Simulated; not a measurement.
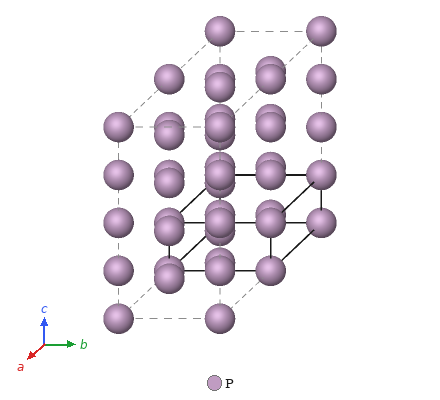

The structure, seen along [212]; the drawing may span several cells.

Given this structure, the input geometry of an electronic-structure calculation (not necessarily at equilibrium); the starting structure was generated, so it need not be a known form of this composition, written in its standard cell:

```yaml
crystal:
  lattice:
    - [4.45591, 0.00000, 0.00000]
    - [-2.22795, 3.85893, 0.00000]
    - [0.00000, 0.00000, 2.51181]
  atoms:
    - { symbol: P, position: [0.00000, 0.00000, 0.00000] }
    - { symbol: P, position: [0.33333, 0.66667, 0.50000] }
    - { symbol: P, position: [0.66667, 0.33333, 0.50000] }
```

What does the kinematic electron diffraction pattern along [212] look like at 300 kV (B = 0.3 Å²)?

Answer. The spots form a rectangular net whose two shortest vectors correspond to d = 2.23 Å and 2.11 Å, 90.0° apart. They are -1 2 0 and -1 0 1. The pattern has symmetry 2mm. Reflections such as 2 0 -2, 1 2 -2, 3 -2 -2 are allowed by the space group alone, but for these atoms absent or too weak to see.

Strongest reflections with d > 0.80 Å, one of each family (|F|² from tabulated Gaussian fits of the electron scattering factors, times a small damping for the curvature of the Ewald sphere):

```csv
hkl,d (Å),I (strongest = 100)
1 -2 0,2.228,100
1 0 -1,2.105,39
2 -2 -1,1.530,16
2 -4 0,1.114,13
3 -4 -1,0.985,4
```

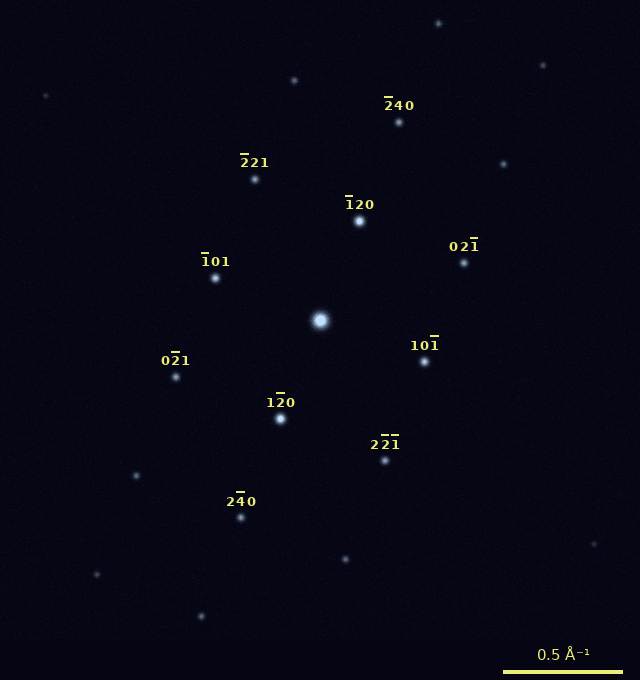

Calculated pattern, seen from the source side with [212] pointing towards the source.

Run time: the calculation behind this (3 atoms in its input) took 6.3 s on one thread of Intel Xeon Platinum 8259CL (Skylake/Cascade Lake). The command was `dft run input.yaml --threads 1 --pin off --max-ram 3584MiB --backend cpu --events-out ev --progress --plain --runs-dir out`. The host was shared, and the program was a development build.
